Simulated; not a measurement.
**Yb: geometry relaxation**

- system: Yb (Fm-3m, 1 atom in the cell)
- method: DFT, PBE, PAW with the program's default frozen-core files, scalar-relativistic, no spin polarisation

The structure was built on a prototype by a generator; it need not be a known phase. It belongs to a series of runs on one base structure; here: cell relaxed at zero pressure.

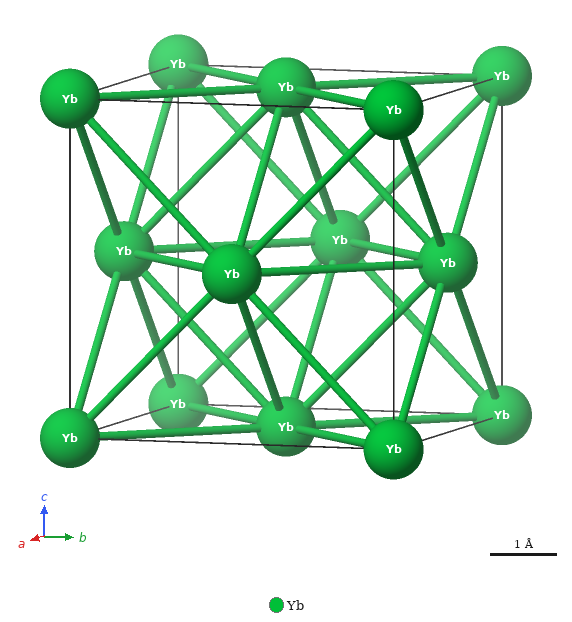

Fig. 1: The input geometry (ball-and-stick view of the cell 4 times as large as that of the calculation, set on its symmetry axes, seen slightly off an axis). An atom can appear more than once, as a periodic image. Near neighbours in the periodic cell (some may lie outside the picture): Yb has 12 Yb at 3.69 Å.

Results in brief

```tsv
quantity	value
outcome	converged
space group (tolerance 0.01 Å)	Fm-3m (225)
electrons treated	24
free energy	−13795.0308 eV
Fermi energy	10.785 eV
pressure	0.01 GPa
final volume	35.62 Å³
largest force (length of the vector) at the end	under 0.001 eV/Å
final cell	a = 3.693 Å, b = 3.693 Å, c = 3.693 Å, α = 60.00°, β = 60.00°, γ = 60.00°
hardware	2 threads of Intel Xeon (Granite Rapids), 32 GiB of memory available, shared host
wall time	1.9 s (CPU time 3.5 s)
peak memory	0.39 GiB
```

The input
```yaml
crystal:
  lattice:
    - [0.0, 2.6115853807, 2.6115853807]
    - [2.6115853807, 0.0, 2.6115853807]
    - [2.6115853807, 2.6115853807, 0.0]
  atoms:
    - { symbol: Yb, position: [0.0, 0.0, 0.0] }
kpoints:
  mp_grid: { grid: [13, 13, 13] }
scf:
  occupations: { method: fermi_dirac, width: 0.05 }
hamiltonian:
  xc: pbe
  pseudopotentials: { kind: paw }
output:
  forces: true
  stress: true
  write_density: true
  write_potential: true
  elf: true
  volumetric_format: npy
relax:
  f_tol: 0.005
  max_steps: 40
  cell: {}
```

Launched with:
```bash
dft run input.yaml --threads 2 --pin off --max-ram 7168MiB --backend cpu --events-out ev --progress --plain --runs-dir out
```

Output
```
Engine: dft, x86_64-unknown-linux-gnu
Pseudopotentials: kind: paw
Pseudopotential: Yb, paw, valence charge 24, recommended cutoff 420 eV (normal), Yb.paw
Functional definition: PBE
  parameter kappa = 0.804
  parameter beta = 0.06672455060314922
  exchange = pbe_x(kappa = kappa, mu = beta*pi^2/3)
  correlation = pbe_c(beta = beta)
Crystal: 1 atoms, lattice volume = 35.624 Å³
Basis set: ecut = 420 eV, 725 PW (Γ), exchange–correlation on 50×50×50 points (8 copies of the dense FFT grid, shifted against one another)
Bands: 16, of which v1, the nominal top of the filled ones, is band 12 counted from 1 (11 counted from 0)
Symmetry: 48 space group operations
Space group: Fm-3m (ITA 225), of the structure as read, at distance tolerance 3.3e-5 Å
k-points: 84 of 2197
Non-local potential: Yb, projectors of the file, l = 0: 3, l = 1: 2, l = 2: 2, l = 3: 3
PAW form: soft (Blöchl's): semilocal exchange-correlation on the pseudo side does not see the compensation charge
PAW one-centre angular grid: Yb, 590 points (default); XC on 64 Gauss nodes
Initial density: superposition of atomic densities (neutral atoms: chi_scale 0, normalization atom), corrected by the library's trained network
Initial wavefunctions: pseudopotential atomic-orbital guess
Functional: x = pbe(κ = 0.804, μ = 0.2195149727645171), c = pbe(β = 0.06672455060314922)
SCF iter   1: F=—  HF=-13795.043215 eV  |F-HF|=—  |Δ(HF+E_count)|=         —  Δρ=1.31e-2  dr2=5.01e-2  ethr=1.77e-3  ⟨swp⟩=5.5  Hψ=6651  notcnv=0
preconditioner: auto → Kerker (q_TF=auto, 2.554 Å⁻¹)  [metal: Δε(μ)=0.048 eV  Ē_g=9.954 eV  σ=0.050 eV  W_gap=0.24  n_scr=14 (ndim 8)  ℏωp=29.2 eV  f_vac=0.000  D(μ)=0.87/eV (n_scr^D=8)]
SCF iter   2: F=—  HF=-13795.032843 eV  |F-HF|=—  |Δ(HF+E_count)|=   1.04e-2  Δρ=3.90e-3  dr2=5.12e-3  ethr=2.09e-4  ⟨swp⟩=2.1  Hψ=3079  notcnv=0
SCF iter   3: F=—  HF=-13795.031472 eV  |F-HF|=—  |Δ(HF+E_count)|=   1.37e-3  Δρ=2.02e-3  dr2=1.72e-3  ethr=2.13e-5  ⟨swp⟩=1.2  Hψ=1368  notcnv=0
SCF iter   4: F=—  HF=-13795.030755 eV  |F-HF|=—  |Δ(HF+E_count)|=   7.17e-4  Δρ=2.98e-4  dr2=5.50e-5  ethr=7.15e-6  ⟨swp⟩=2.0  Hψ=2047  notcnv=0
SCF iter   5: F=—  HF=-13795.030813 eV  |F-HF|=—  |Δ(HF+E_count)|=   5.79e-5  Δρ=2.07e-4  dr2=9.44e-6  ethr=2.29e-7  ⟨swp⟩=2.8  Hψ=2326  notcnv=0
SCF iter   6: F=—  HF=-13795.030812 eV  |F-HF|=—  |Δ(HF+E_count)|=   6.58e-7  Δρ=1.53e-4  dr2=6.61e-6  ethr=3.93e-8  ⟨swp⟩=2.0  Hψ=2354  notcnv=0
SCF iter   7: F=—  HF=-13795.030811 eV  |F-HF|=—  |Δ(HF+E_count)|=   9.11e-7  Δρ=6.61e-5  dr2=1.33e-6  ethr=2.75e-8  ⟨swp⟩=1.0  Hψ=1344  notcnv=0
SCF iter   8: F=-13795.030811 eV  HF=-13795.030811 eV  |F-HF|=1.46e-8  |Δ(HF+E_count)|=   5.10e-7  Δρ=9.58e-6  dr2=2.99e-8  ethr=4.17e-10  ⟨swp⟩=8.9  Hψ=10612  notcnv=0
SCF 1 converged in 8 iterations: F = -13795.030811 eV  dr2 = 2.99e-8
  greatest PAW one-centre occupation: 0.997 electrons in one spin orbital (limit 2), on the Yb atom at site 0 (counted from 0), in its partial waves of l = 0
relax step   1: F+E_penalty+E_count = -13795.03081059 eV  Δ(F+E_penalty+E_count) = +0.000e0 eV  max|allowed force component| = 0.000e0 eV/Å  Δτ_max = 0.0000 Å  P = +0.011 GPa  Ω = 35.624 Å³  (8 SCF iters, dr2 threshold 1.00e-7 eV, accepted)
Initial density: handed on by an earlier stage of this run
Initial wavefunctions: pseudopotential atomic-orbital guess (no wavefunctions were taken with the density)
iter 1 solved again at ethr=8.38e-8 eV; its pass at ethr=3.10e-3 eV (dr2=2.01e-5 eV) is discarded
SCF iter   1: F=—  HF=-13795.030811 eV  |F-HF|=—  |Δ(HF+E_count)|=         —  Δρ=1.18e-5  dr2=4.07e-8  ethr=8.38e-8  ⟨swp⟩=4.4  Hψ=11580  notcnv=0
preconditioner: auto → Kerker (q_TF=auto, 2.554 Å⁻¹)  [metal: Δε(μ)=0.039 eV  Ē_g=9.872 eV  σ=0.050 eV  W_gap=0.19  n_scr=14 (ndim 8)  ℏωp=29.2 eV  f_vac=0.000  D(μ)=1.09/eV (n_scr^D=8)]
SCF iter   2: F=—  HF=-13795.030811 eV  |F-HF|=—  |Δ(HF+E_count)|=   1.42e-8  Δρ=5.87e-6  dr2=1.53e-8  ethr=1.70e-10  ⟨swp⟩=2.8  Hψ=2778  notcnv=0
SCF iter   3: F=—  HF=-13795.030811 eV  |F-HF|=—  |Δ(HF+E_count)|=   9.84e-9  Δρ=5.80e-6  dr2=1.38e-8  ethr=6.38e-11  ⟨swp⟩=2.1  Hψ=2113  notcnv=0
SCF iter   4: F=—  HF=-13795.030811 eV  |F-HF|=—  |Δ(HF+E_count)|=  4.78e-10  Δρ=2.90e-6  dr2=4.14e-9  ethr=5.76e-11  ⟨swp⟩=1.0  Hψ=1344  notcnv=0
SCF iter   5: F=—  HF=-13795.030811 eV  |F-HF|=—  |Δ(HF+E_count)|=  6.95e-10  Δρ=1.41e-6  dr2=5.87e-10  ethr=1.72e-11  ⟨swp⟩=2.1  Hψ=2295  notcnv=0
SCF iter   6: F=—  HF=-13795.030811 eV  |F-HF|=—  |Δ(HF+E_count)|=  9.46e-11  Δρ=3.50e-7  dr2=5.07e-11  ethr=2.44e-12  ⟨swp⟩=1.5  Hψ=1467  notcnv=0
SCF iter   7: F=-13795.030811 eV  HF=-13795.030811 eV  |F-HF|=1.82e-12  |Δ(HF+E_count)|=  5.46e-12  Δρ=4.56e-8  dr2=5.65e-13  ethr=1.00e-12  ⟨swp⟩=5.8  Hψ=7579  notcnv=0
SCF 2 converged in 7 iterations: F = -13795.030811 eV  dr2 = 5.65e-13
relax step   2: F+E_penalty+E_count = -13795.03081060 eV  Δ(F+E_penalty+E_count) = -5.319e-9 eV  max|allowed force component| = 0.000e0 eV/Å  Δτ_max = 0.0000 Å  P = +0.011 GPa  Ω = 35.624 Å³  stress off target by 1.14e-2 GPa  SCF on the basis re-selected at this cell (its energy is not comparable with the rows above)  (7 SCF iters)
```

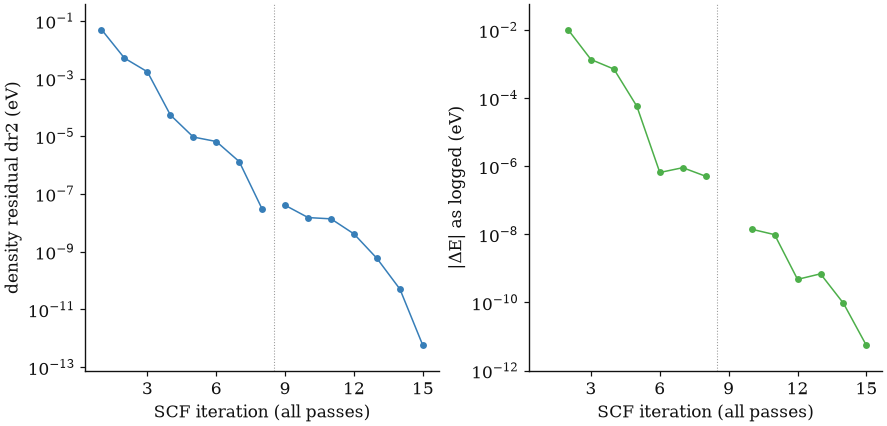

Fig. 2: Convergence of the self-consistent field: density residual dr2 and size of the energy change against the SCF iteration. The dotted lines part the SCF passes of the relaxation: geometry steps, rejected trials and re-solves on a re-selected basis. The passes take 8 and 7 iterations.

```
basis re-selected at this cell: Δ(F+E_penalty+E_count) = -5.319e-9 eV, ΔP = -0.000 GPa vs the last step (what re-selecting the basis moved, of the pressure what is left beyond the Pulay correction that the steps carried, after the strain that the cell walked since its last selection, with what the two solves' SCF thresholds leave and, on support functions, any second-order correction that the steps lacked; it is no measure of the basis error at this ecutwfc). This SCF's stress stands 1.14e-2 GPa from its target on what of the cell is left free (relax.cell.stress_tol is 5.00e-2 GPa) and its largest allowed force component is 0.00e0 eV/Å (relax.f_tol is 5.00e-3 eV/Å): within both
SCF converged after 7 iterations
Free energy (F): -13795.030811 eV
Harris-Foulkes:  -13795.030811 eV  (|F-HF|=1.82e-12)
Internal energy: -13795.019641 eV  (E = F + TS)
E sigma→0 (E₀):  -13795.025226 eV
Entropy (-TS):   -0.011170 eV (-11.170 meV/atom)
Fermi energy:    10.784664 eV
--- Per-component energies (eV) ---
  E_band       = 2.318006
  E_kinetic    = 353.837137
  E_local      = -6268.790926  (includes V_loc(G=0)·N_el)
  E_nonlocal   = 550.880969
  E_hartree    = 2726.594267
  E_xc         = -162.860883
  E_vxc        = -202.745622  (∫ρ·V_xc dr)
  E_paw        = -7354.387226  (= ΣΔE_a)
  E_vpaw       = 115.947940  (= ΣTr[D̂ρ^β])
  E_aug_tail   = 0.000003  (compensation charges beyond the density's cutoff)
  E_ewald      = -3640.292983
  E_smearing   = -0.011170  (= −TS)
  E_closure    = 0.000000  (closes the sum)
  Σ components = -13795.030811   (vs F -13795.030811, Δ=0.00e0)
--- Forces (eV/Å), atoms counted from 1 ---
  atom   1  Yb    -0.00000000     0.00000000    -0.00000000
  max |Σ_I F_I| component: 8.87e-31 eV/Å
--- Stress (GPa, compression-positive) ---
        0.011362      -0.000000      -0.000000
        0.000000       0.011362      -0.000000
        0.000000      -0.000000       0.011362
  P = ⅓ Tr σ = 0.0114 GPa (0.114 kbar)
--- Band table (eV; the first three rows and the last of 84) ---
  k-point 0: bands = ["-40.8450", "-13.0595", "-13.0595", "-13.0595", "5.5738", "10.2727", "10.3686", "10.3686", "10.3686", "10.4652", "10.4652", "10.4652", "13.6492", "13.6492", "13.6492", "15.8023"]
  k-point 1: bands = ["-40.8440", "-13.0805", "-13.0622", "-13.0622", "5.7128", "10.2741", "10.3660", "10.3719", "10.3719", "10.4573", "10.4573", "10.4654", "13.4601", "13.7211", "13.7211", "15.7138"]
  k-point 2: bands = ["-40.8412", "-13.1381", "-13.0699", "-13.0699", "6.1161", "10.2787", "10.3590", "10.3812", "10.3812", "10.4376", "10.4376", "10.4660", "13.0002", "13.8734", "13.8734", "15.5696"]
  k-point 83: bands = ["-40.8221", "-13.3050", "-13.2756", "-13.1863", "10.2740", "10.3216", "10.3661", "10.3679", "10.3896", "10.3897", "10.4295", "10.7307", "11.4876", "11.5807", "13.8218", "17.5379"]
--- Relaxed structure (1 steps of the walk, 1 accepted, 1 SCFs on fresh bases) ---
  F+E_penalty+E_count = -13795.03081060 eV   max|allowed force component| = 0.000e0 eV/Å   (the final SCF, on the basis selected at the relaxed cell)
  cell:  # Å, volume = 35.6240 Å³
    - [0.0, 2.6115853807, 2.6115853807]
    - [2.6115853807, 0.0, 2.6115853807]
    - [2.6115853807, 2.6115853807, 0.0]
  atoms:
    - { symbol: Yb, position: [0.0, 0.0, 0.0] }
```

File rho_z.tsv
```
# z_ang	rho[e/angstrom^3]
# format = dft-planar-average/11
# lattice	0.000000000	2.611585381	2.611585381
# lattice	2.611585381	0.000000000	2.611585381
# lattice	2.611585381	2.611585381	0.000000000
# sites	1
# site	70	0.000000000	0.000000000	0.000000000
0.000000	2.259496e0
0.147734	2.106211e0
0.295467	1.711571e0
0.443201	1.226317e0
0.590934	7.933130e-1
0.738668	4.831466e-1
0.886401	2.939200e-1
1.034135	1.895070e-1
1.181869	1.340306e-1
1.329602	1.045711e-1
1.477336	8.910792e-2
1.625069	8.146966e-2
1.772803	7.837604e-2
1.920537	7.837604e-2
2.068270	8.146966e-2
2.216004	8.910792e-2
2.363737	1.045711e-1
2.511471	1.340306e-1
2.659204	1.895070e-1
2.806938	2.939200e-1
2.954672	4.831466e-1
3.102405	7.933130e-1
3.250139	1.226317e0
3.397872	1.711571e0
3.545606	2.106211e0
```

File v_z.tsv
```
# z_ang	v_es[eV]	v_tot[eV]
# format = dft-planar-average/11
# xc	pbe
# density_cutoff_ev	1680
# datasets	Yb=:simpson_from_first_knot:soft
# lattice	0.000000000	2.611585381	2.611585381
# lattice	2.611585381	0.000000000	2.611585381
# lattice	2.611585381	2.611585381	0.000000000
# sites	1
# site	70	0.000000000	0.000000000	0.000000000
0.000000	-1.954774e0	-1.326415e1
0.147734	-1.638954e0	-1.287043e1
0.295467	-7.338085e-1	-1.173581e1
0.443201	6.442254e-1	-9.983732e0
0.590934	2.332434e0	-7.796866e0
0.738668	4.172913e0	-5.368699e0
0.886401	6.038798e0	-2.884245e0
1.034135	7.809474e0	-5.327128e-1
1.181869	9.324294e0	1.475930e0
1.329602	1.043280e1	2.948304e0
1.477336	1.112740e1	3.867354e0
1.625069	1.154298e1	4.371155e0
1.772803	1.174980e1	4.565451e0
1.920537	1.174980e1	4.565451e0
2.068270	1.154298e1	4.371155e0
2.216004	1.112740e1	3.867354e0
2.363737	1.043280e1	2.948304e0
2.511471	9.324294e0	1.475930e0
2.659204	7.809474e0	-5.327128e-1
2.806938	6.038798e0	-2.884245e0
2.954672	4.172913e0	-5.368699e0
3.102405	2.332434e0	-7.796866e0
3.250139	6.442254e-1	-9.983732e0
3.397872	-7.338085e-1	-1.173581e1
3.545606	-1.638954e0	-1.287043e1
```

Trajectory as extended XYZ (Å, eV, eV/Å), 2 frames, from step=1 to step=2
```
1
Lattice="0.0000 2.6116 2.6116 2.6116 0.0000 2.6116 2.6116 2.6116 0.0000" Properties=species:S:1:pos:R:3:forces:R:3 step=1 energy=-13795.03081 pressure_GPa=0.01
Yb    0.0000    0.0000    0.0000    0.0000   0.0000   0.0000
1
Lattice="0.0000 2.6116 2.6116 2.6116 0.0000 2.6116 2.6116 2.6116 0.0000" Properties=species:S:1:pos:R:3:forces:R:3 step=2 energy=-13795.03081 pressure_GPa=0.01
Yb    0.0000    0.0000    0.0000    0.0000   0.0000   0.0000
```

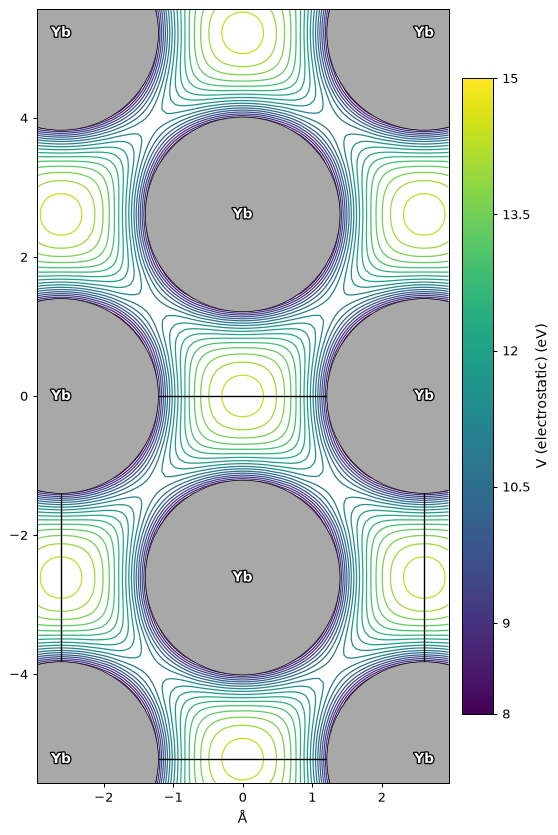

Fig. 3: Electrostatic potential (local pseudopotential plus Hartree) felt by an electron on the (010) plane of the conventional cell. Grey discs, where drawn, cover atomic cores. The section cuts through Yb sites. Outside the cores the potential energy rises away from the atoms and is highest about 2.6 Å from the nearest atoms; outside the discs it spans about 6 eV, and its zero is arbitrary. The plotted fields are those of the smooth pseudo-waves, so they aren't physical inside the PAW spheres.

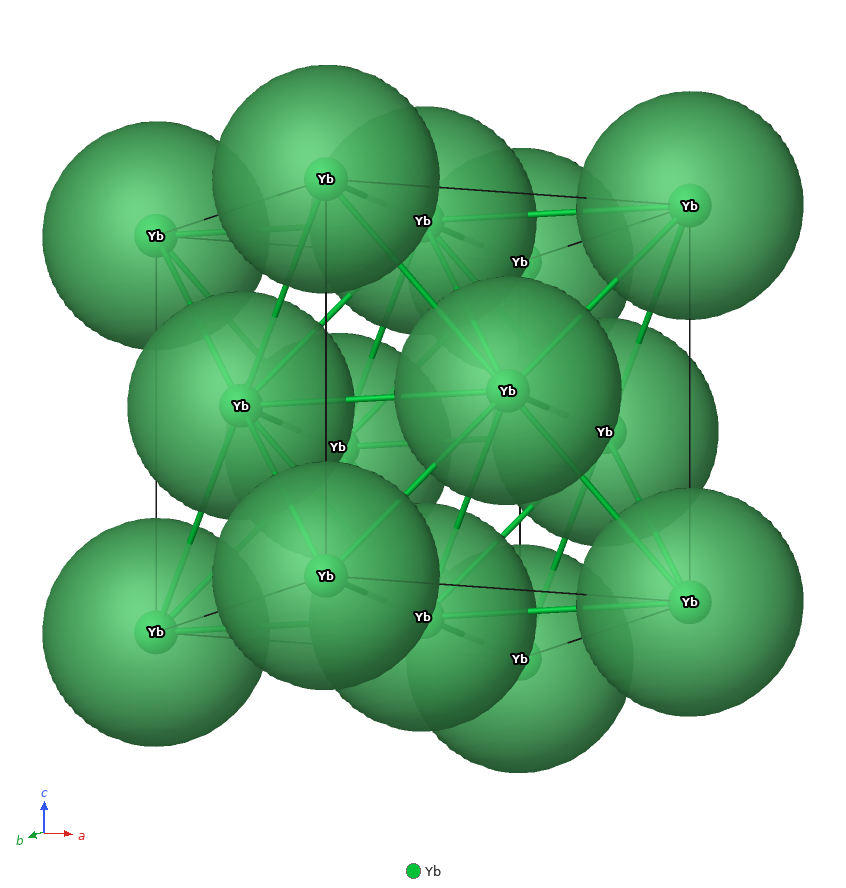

Fig. 4: Isosurface of the valence pseudo-density at 0.1 e/Å³ (green), seen at an oblique angle. Sticks mark near contacts. The outline is the cell set on symmetry axes. At this value the density breaks into separate islands; it holds about 95 % of the electrons treated as valence (semicore included). It is pinched off along the Yb–Yb (3.69 Å) contacts. On the grid the lowest density along these lines, outside the cores, is 0.08 e/Å³ (Yb–Yb, 3.69 Å).

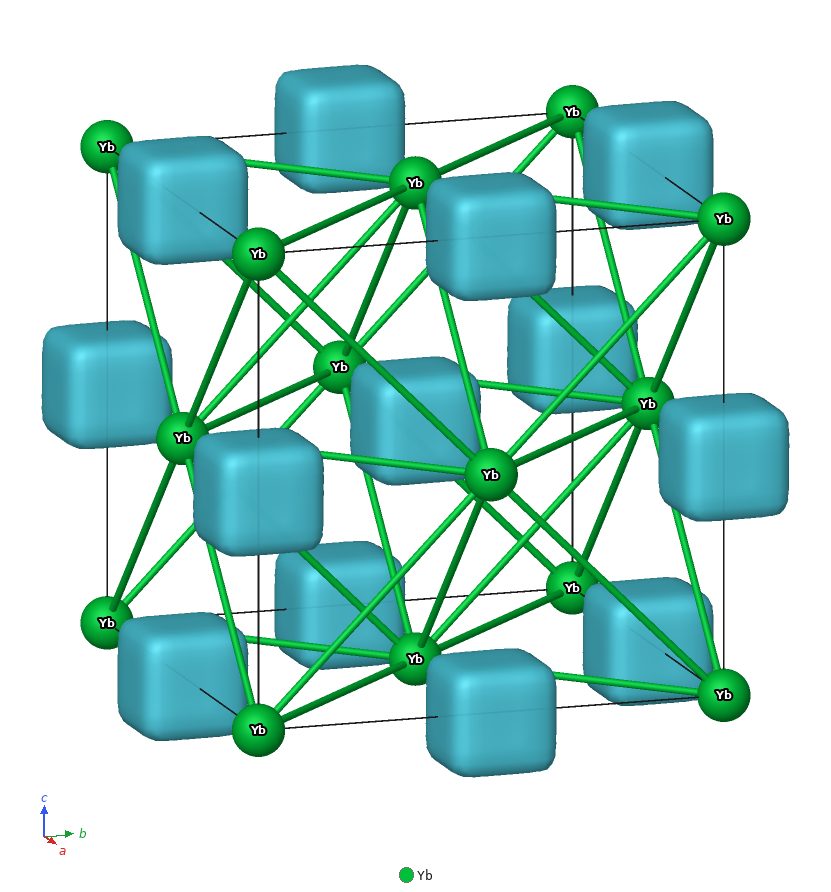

Fig. 5: Isosurface of the ELF at 0.5 (cyan), seen slightly off an axis. Core shells and regions of very low density are left out. Sticks mark near contacts. The outline is the cell set on symmetry axes. Profiles from the grid: Yb–Yb (3.69 Å): the ELF is about 0.20 at the midpoint.
